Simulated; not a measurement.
## Wannier-function calculation of SiC

System: SiC (4 atoms in the cell).
Method: maximally localised Wannier functions of r2SCAN bands, plane waves, PAW, no spin polarisation.

The structure was built on a prototype by a generator. The geometry comes from this level: r2SCAN. It belongs to a series of runs on one base structure; here: anion p. Figures and captions count atoms from 1; the log counts them from 0 in places.

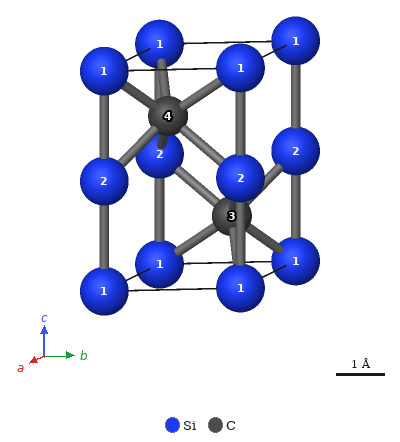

Fig. 1: The input geometry (ball-and-stick view of the cell of the calculation, seen slightly off an axis; atoms are numbered from 1 in the order of the input). An atom can appear more than once, as a periodic image.

**Summary**

| quantity | value |
| --- | --- |
| outcome | converged |
| space group (tolerance 0.01 Å) | P6₃/mmc (194) |
| electrons treated | 16 |
| free energy | −1779.2629 eV |
| total spread of the Wannier functions | 13.607 Å² |
| Fermi energy | 13.923 eV |
| band gap | none (metallic) |
| hardware | 4 threads of Arm Neoverse V1, 24 GiB of memory available, shared host |
| wall time | 2 s (CPU time 6.8 s) |
| peak memory | 0.37 GiB |

Warnings of the run: the eigensolver left some states unconverged.

**The input**
```yaml
crystal:
  lattice:
    - [2.856852842, 0.0, 0.0]
    - [-1.428426421, 2.474107136, 0.0]
    - [0.0, 0.0, 4.7019938879]
  atoms:
    - { symbol: Si, position: [0.0, 0.0, 0.0] }
    - { symbol: Si, position: [0.0, 0.0, 0.5] }
    - { symbol: C, position: [0.3333333333, 0.6666666667, 0.25] }
    - { symbol: C, position: [0.6666666667, 0.3333333333, 0.75] }
kpoints:
  mp_grid: { grid: [9, 9, 4] }
  band_path:
    path:
      - [[0.0, 0.0, 0.0], [0.5, 3.935331752711e-17, -4.416903887987e-19], [0.3333333333333, 0.3333333333333, -2.944602591957e-19], [0.0, 0.0, 0.0], [9.554634512295e-37, 8.970308944741e-37, 0.5], [0.5, 3.939398050754e-17, 0.5], [0.3333333333333, 0.3333333333333, 0.5], [9.554634512295e-37, 8.970308944741e-37, 0.5]]
      - [[0.5, 3.939398050754e-17, 0.5], [0.5, 3.935331752711e-17, -4.416903887987e-19]]
      - [[0.3333333333333, 0.3333333333333, 0.5], [0.3333333333333, 0.3333333333333, -2.944602591957e-19]]
    npoints: 10
hamiltonian:
  xc: r2scan
scf:
  occupations: { method: fermi_dirac, width: 0.02 }
  n_extra_bands: 6
output:
  forces: false
  stress: false
  eigenvalues: true
  wannier:
    kmesh: [6, 6, 4]
    projections: [{ species: C, l: p, shell: 2 }]
    minimise: true
    write_hr: true
    conv_tol: 1.0e-08
    max_iter: 3000
  write_density: true
  write_potential: true
  elf: true
  volumetric_format: npy
```

**File wannier.win**
```
! dft wannier90 interface
! projections by site (counted from 0) and shell: 2 2P, 3 2P
! states of the run's bands (counted from 1): combinations of 1-8
! their least projectability: 0.6625
num_bands = 6
num_wann  = 6
num_iter  = 2000
conv_tol = 1e-8
conv_window = 5
guiding_centres = true
write_hr = true

begin unit_cell_cart
Ang
        2.856852841973574                      0.0                      0.0
       -1.428426420986787       2.4741071360228855                      0.0
                      0.0                      0.0             4.7019938879
end unit_cell_cart

begin atoms_frac
Si                       0.0                      0.0                      0.0
Si                       0.0                      0.0                      0.5
C         0.3333333333333333       0.6666666666666666                     0.25
C         0.6666666666666666       0.3333333333333333                     0.75
end atoms_frac

mp_grid = 6 6 4
```

Launch command:
```bash
dft run input.yaml --threads 4 --pin off --max-ram 3686MiB --backend cpu --events-out ev --progress --plain --runs-dir out
```

**The program's output**
```
scf.n_extra_bands = 6 over 8 filled bands (N_el = 16.0): the run solves 14 bands
Engine: dft, aarch64-unknown-linux-gnu
Pseudopotentials: kind: paw
Pseudopotential: Si, paw, valence charge 4, recommended cutoff 500 eV (meta_gga), Si.paw
Pseudopotential: C, paw, valence charge 4, recommended cutoff 500 eV (meta_gga), C.paw
Functional definition: r2SCAN
  parameter k0 = 0.174
  parameter k1 = 0.065
  parameter a1 = 4.9479
  exchange = r2scan_x(k0 = k0, k1 = k1, a1 = a1)
  correlation = r2scan_c
Crystal: 4 atoms, lattice volume = 33.234 Å³
Basis set: ecut = 500 eV, 833 PW (Γ), exchange–correlation on 96×96×144 points (64 copies of the dense FFT grid, shifted against one another)
Bands: 14, of which v1, the nominal top of the filled ones, is band 8 counted from 1 (7 counted from 0)
Symmetry: 24 space group operations
Space group: P63/mmc (ITA 194), of the structure as read, at distance tolerance 3.2e-5 Å
k-points: 36 of 324
Non-local potential: Si, projectors of the file, l = 0: 2, l = 1: 2, l = 2: 2
Non-local potential: C, projectors of the file, l = 0: 2, l = 1: 2, l = 2: 1
PAW form: soft (Blöchl's): semilocal exchange-correlation on the pseudo side does not see the compensation charge
PAW frozen core: Si, regenerated for the run's functional (the file was generated under x = pbe(κ = 0.804, μ = 0.2195149727645171), c = pbe(β = 0.06672455060314922))
PAW frozen core: C, regenerated for the run's functional (the file was generated under x = pbe(κ = 0.804, μ = 0.2195149727645171), c = pbe(β = 0.06672455060314922))
PAW one-centre angular grid: Si, 302 points (default); XC on 160 Gauss nodes
PAW one-centre angular grid: C, 302 points (default); XC on 239 of its mesh's 2573 points in the sphere
Initial density: superposition of atomic densities (neutral atoms: chi_scale 0, normalization atom), corrected by the library's trained network
Initial wavefunctions: pseudopotential atomic-orbital guess
Functional: x = r2scan, c = r2scan; τ floored in thin density (d = 2e-4 eV/Å³)
SCF iter   1: F=—  HF=-1779.115309 eV  |F-HF|=—  |Δ(HF+E_count)|=         —  Δρ=1.12e-2  dr2=4.10e-2  dr2_τ=3.97e-1  ethr=1.77e-3  ⟨swp⟩=6.2  Hψ=3429  notcnv=0  defer=1
preconditioner: auto → none  [insulator: Δε(μ)=0.083 eV  Ē_g=14.736 eV  σ=0.020 eV  W_gap=0.62  n_scr=2 (ndim 8)  ℏωp=25.8 eV  f_vac=0.000  D(μ)=1.18/eV (n_scr^D=2)  ε∞_Penn≈4.1]
SCF iter   2: F=—  HF=-1779.262341 eV  |F-HF|=—  |Δ(HF+E_count)|=   1.47e-1  Δρ=6.09e-3  dr2=6.75e-3  dr2_τ=4.24e-4  ethr=2.56e-4  ⟨swp⟩=2.2  Hψ=1244  notcnv=0  defer=61
SCF iter   3: F=—  HF=-1779.262844 eV  |F-HF|=—  |Δ(HF+E_count)|=   5.03e-4  Δρ=1.31e-3  dr2=3.18e-4  dr2_τ=7.23e-5  ethr=4.22e-5  ⟨swp⟩=3.0  Hψ=884  notcnv=0  defer=61
SCF iter   4: F=—  HF=-1779.262922 eV  |F-HF|=—  |Δ(HF+E_count)|=   7.80e-5  Δρ=3.03e-4  dr2=2.78e-5  dr2_τ=1.94e-6  ethr=1.99e-6  ⟨swp⟩=2.5  Hψ=708  notcnv=0  defer=61
SCF iter   5: F=—  HF=-1779.262917 eV  |F-HF|=—  |Δ(HF+E_count)|=   4.75e-6  Δρ=1.05e-4  dr2=3.17e-6  dr2_τ=2.07e-7  ethr=1.74e-7  ⟨swp⟩=2.0  Hψ=689  notcnv=0  defer=61
SCF iter   6: F=—  HF=-1779.262918 eV  |F-HF|=—  |Δ(HF+E_count)|=   7.89e-7  Δρ=2.91e-5  dr2=2.59e-7  dr2_τ=2.67e-9  ethr=1.98e-8  ⟨swp⟩=2.2  Hψ=738  notcnv=0  defer=61
SCF iter   7: F=-1779.262918 eV  HF=-1779.262918 eV  |F-HF|=6.92e-10  |Δ(HF+E_count)|=   6.55e-8  Δρ=3.74e-6  dr2=4.54e-9  dr2_τ=4.81e-11  ethr=6.25e-10  ⟨swp⟩=7.0  Hψ=1907  notcnv=0
SCF 1 converged in 7 iterations: F = -1779.262918 eV  dr2 = 4.54e-9
  greatest PAW one-centre occupation: 0.663 electrons in one spin orbital (limit 2), on the C atom at site 3 (counted from 0), in its partial waves of l = 0
```

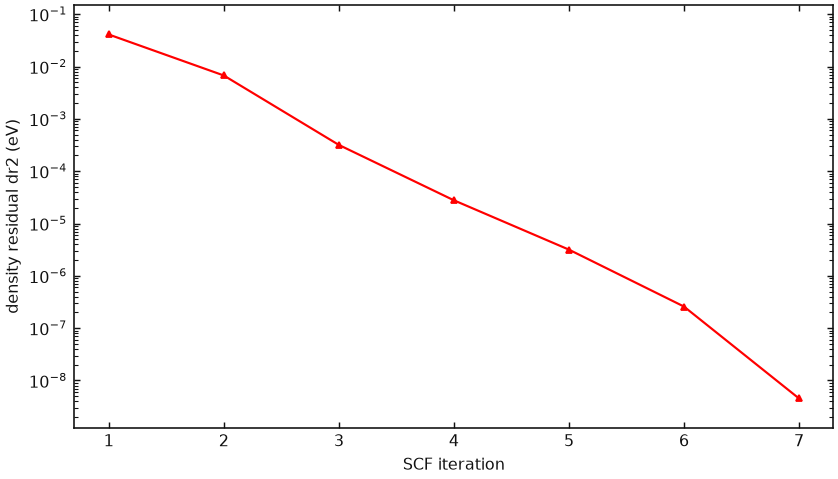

Fig. 2: Convergence of the self-consistent field: density residual dr2 against the SCF iteration. The residual falls at every step.

```
NSCF: frozen V_eff on 93 k-points
NSCF: frozen V_eff on 25 k-points
WARN: eigensolver did not converge in 4 slots of this pass, the one above among them; of largest residual over every band (k=9): 1 band(s) unlocked (lowest unlocked band 13, counted from 0; max residual 2.89e-3 eV among the unlocked bands, 2.89e-3 eV over every band); of lowest unlocked band (k=3): band 13
the Wannier pass solved 25 of the 144 points of its mesh, and has the states at the others by symmetry: states obtained by the crystal's operations at points that were solved too leave a residual of 1.92e-13 eV (read by the count's bands and the next), within 5.56e-6 eV
SCF converged after 7 iterations
Free energy (F): -1779.262918 eV
Harris-Foulkes:  -1779.262918 eV  (|F-HF|=6.92e-10)
Internal energy: -1779.261311 eV  (E = F + TS)
E sigma→0 (E₀):  -1779.262115 eV
Entropy (-TS):   -0.001606 eV (-0.402 meV/atom)
Fermi energy:    13.922712 eV
--- Per-component energies (eV) ---
  E_band       = 100.915100
  E_kinetic    = 280.874227
  E_local      = -109.567533  (includes V_loc(G=0)·N_el)
  E_nonlocal   = 96.260555
  E_hartree    = 40.522833
  E_xc         = -204.979739
  E_vxc        = -241.546424  (∫ρ·V_xc dr)
  E_paw        = -1240.019903  (= ΣΔE_a)
  E_vpaw       = -17.834369  (= ΣTr[D̂ρ^β])
  E_aug_tail   = 0.000016  (compensation charges beyond the density's cutoff)
  E_vtau       = 11.683704  (kinetic-family band-sum trace: ∫τ·v_τ [+ j·A + Jᵃ·Aᵃ] dr)
  E_ewald      = -642.149355
  E_core_change = -0.202413  (= ΣΔE_core)
  E_smearing   = -0.001606  (= −TS)
  E_closure    = -0.000000  (closes the sum)
  Σ components = -1779.262918   (vs F -1779.262918, Δ=0.00e0)
--- Band table (eV; the first three rows and the last of 36) ---
  k-point 0: bands = ["-5.4565", "-0.3441", "1.9952", "12.9506", "12.9506", "13.5764", "13.5764", "14.0872", "19.5399", "19.9874", "22.2246", "22.5954", "22.5954", "24.2633"]
  k-point 1: bands = ["-5.0667", "-2.0656", "4.3595", "11.8942", "13.0808", "13.0808", "13.5332", "13.5332", "19.7777", "20.0106", "21.7548", "21.7548", "22.2412", "22.2412"]
  k-point 2: bands = ["-3.9120", "-3.9120", "8.0565", "8.0565", "13.3514", "13.3514", "13.3514", "13.3514", "19.9783", "19.9783", "21.3460", "21.3460", "21.3460", "21.3460"]
  k-point 35: bands = ["1.6485", "1.6485", "3.7543", "3.7543", "5.2606", "5.2606", "12.5843", "12.5843", "18.3096", "18.3096", "19.0431", "19.0431", "24.5293", "24.5293"]
Wannier search: line search 1 of at most 3000: gauge-dependent spread (as the search counts it) 0.7423926 Å², largest recent change 3.9e-2 Å² and fall left 3.6e-5 Å² against conv_tol 1.0e-8 Å², 0 stops escaped
```

**File v_z.tsv**
```
# z_ang	v_es[eV]	v_tot[eV]
# format = dft-planar-average/11
# xc	r2scan
# density_cutoff_ev	2000
# datasets	Si=:simpson_from_first_knot:soft:shift=0	C=:simpson_from_first_knot:soft:shift=0
# lattice	2.856852842	0.000000000	0.000000000
# lattice	-1.428426421	2.474107136	0.000000000
# lattice	0.000000000	0.000000000	4.701993888
# sites	4
# site	14	0.000000000	0.000000000	0.000000000
# site	14	0.000000000	0.000000000	2.350996944
# site	6	0.000000000	1.649404757	1.175498472
# site	6	1.428426421	0.824702379	3.526495416
0.000000	-2.401174e0	-1.509860e1
0.130611	-1.886448e0	-1.455983e1
0.261222	-4.504591e-1	-1.315475e1
0.391833	1.598743e0	-1.121446e1
0.522444	3.703428e0	-9.411337e0
0.653055	5.040920e0	-8.496828e0
0.783666	5.183429e0	-8.753985e0
0.914277	4.389703e0	-9.720669e0
1.044888	3.435585e0	-1.063876e1
1.175498	3.035133e0	-1.105453e1
1.306109	3.435585e0	-1.063876e1
1.436720	4.389703e0	-9.720669e0
1.567331	5.183429e0	-8.753985e0
1.697942	5.040920e0	-8.496828e0
1.828553	3.703428e0	-9.411337e0
1.959164	1.598743e0	-1.121446e1
2.089775	-4.504591e-1	-1.315475e1
2.220386	-1.886448e0	-1.455983e1
2.350997	-2.401174e0	-1.509860e1
2.481608	-1.886448e0	-1.455983e1
2.612219	-4.504591e-1	-1.315475e1
2.742830	1.598743e0	-1.121446e1
2.873441	3.703428e0	-9.411337e0
3.004052	5.040920e0	-8.496828e0
3.134663	5.183429e0	-8.753985e0
3.265274	4.389703e0	-9.720669e0
3.395884	3.435585e0	-1.063876e1
3.526495	3.035133e0	-1.105453e1
3.657106	3.435585e0	-1.063876e1
3.787717	4.389703e0	-9.720669e0
3.918328	5.183429e0	-8.753985e0
4.048939	5.040920e0	-8.496828e0
4.179550	3.703428e0	-9.411337e0
4.310161	1.598743e0	-1.121446e1
4.440772	-4.504591e-1	-1.315475e1
4.571383	-1.886448e0	-1.455983e1
```

**File wannier.spreads.toml**
```
omega_i_ang2 = 12.865180771815147
omega_d_ang2 = 0.048774737326280376
omega_od_ang2 = 0.693272722664583
omega_total_ang2 = 13.60722823180601
least_projectability = 0.6625369179652059
b_vectors_match_mmn = true
n_iter = 43
converged = true
rejected_fitted_steps = 1

[[wannier]]
r = [1.5377462654546274, 0.9378337653729966, 3.5264954159201003]
spread = 2.2427624596645064

[[wannier]]
r = [0.10931984352507303, 1.5362733696606876, 1.17549847197557]
spread = 2.24276245967302

[[wannier]]
r = [-0.1164595344551928, 1.7625135844815354, 1.1754984719725539]
spread = 2.2435388029916483

[[wannier]]
r = [1.3119668856004822, 0.711593552440332, 3.526495415944911]
spread = 2.2435388030321697

[[wannier]]
r = [0.00019126247131436816, 1.6494041347329917, 1.175498471971086]
spread = 2.3173128531945446

[[wannier]]
r = [1.4286176834701028, 0.8247030012539919, 3.526495415915646]
spread = 2.3173128532500886

[[curvature_check]]
after_line_search = 8
omega_tilde_before_ang2 = 0.7423012419435762
krylov_steps = 25
lowest_ritz_value_ang2 = -0.0020151065927996453
residual_ang2 = 5.2709686438110075e-14
settled = true
first_negative_step = 5
curvature_along_ang2 = -0.002015106592799645
angle_rad = 0.20910297205820047
omega_tilde_after_ang2 = 0.7422052034996853
outcome = "escaped"

[[curvature_check]]
after_line_search = 43
omega_tilde_before_ang2 = 0.7420474599908633
krylov_steps = 27
lowest_ritz_value_ang2 = -2.1988102045278872e-7
residual_ang2 = 1.988460917583119e-15
settled = true
first_negative_step = 13
curvature_along_ang2 = -2.1988102045278874e-7
angle_rad = 0.0
omega_tilde_lowest_ang2 = 0.7420474599908633
outcome = "no-descent"
```

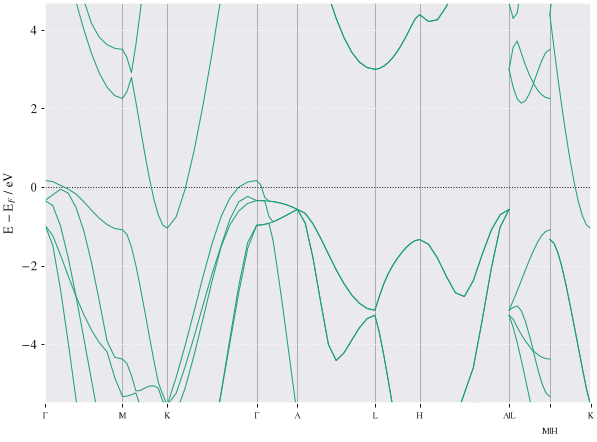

Fig. 3: Band structure along Γ–M–K–Γ–A–L–H–A|L–M|H–K, with energies from the Fermi level. Bands cross the Fermi level: a metal at this level of theory.

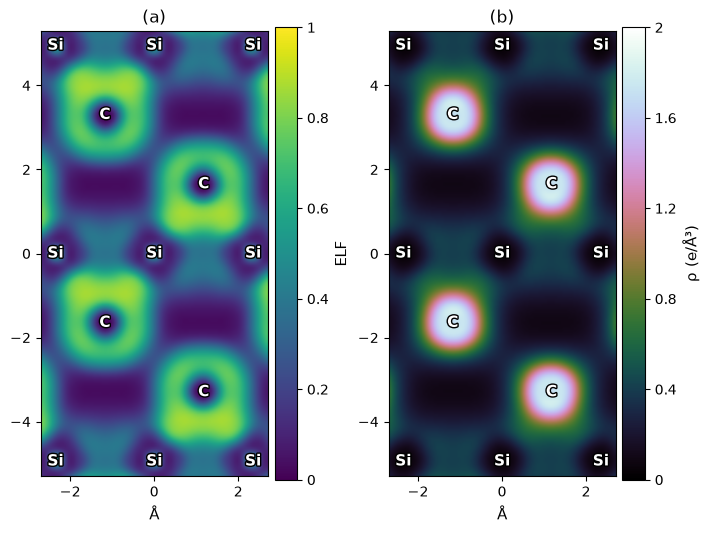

Fig. 4: (a) electron localisation function; (b) valence charge density (pseudo) on the (110) plane of the conventional cell. The section cuts through Si and C sites. Si–Si (2.35 Å): the density is about 0.41 e/Å³ at the midpoint, a local maximum along the line; the ELF is about 0.40 at the midpoint. Away from the nuclei the density in this plane falls to 0.09 e/Å³ at its lowest. The fields are those of the smooth PAW valence density.

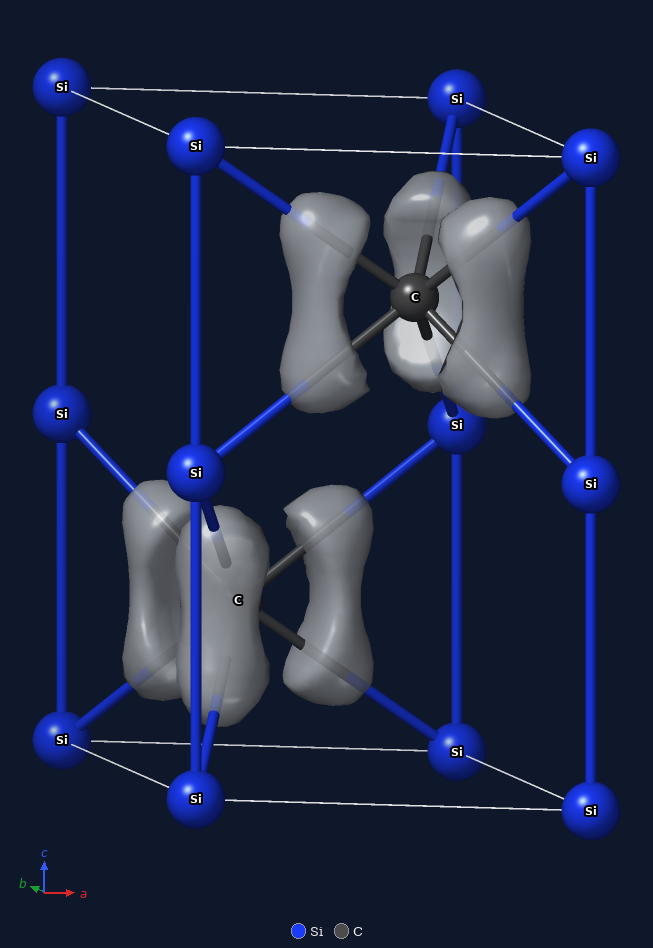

Fig. 5: Isosurface of the electron localisation function at 0.8 (grey), seen slightly off an axis. Core shells and regions of very low density are left out. Sticks mark near contacts. The outline is the cell set on symmetry axes. Values along some short contacts: Si–C (2.03 Å): the ELF peaks at about 0.85 between the atoms, as expected for localised, shared-pair bonding. Si–Si (2.35 Å): the ELF is about 0.40 at the midpoint.
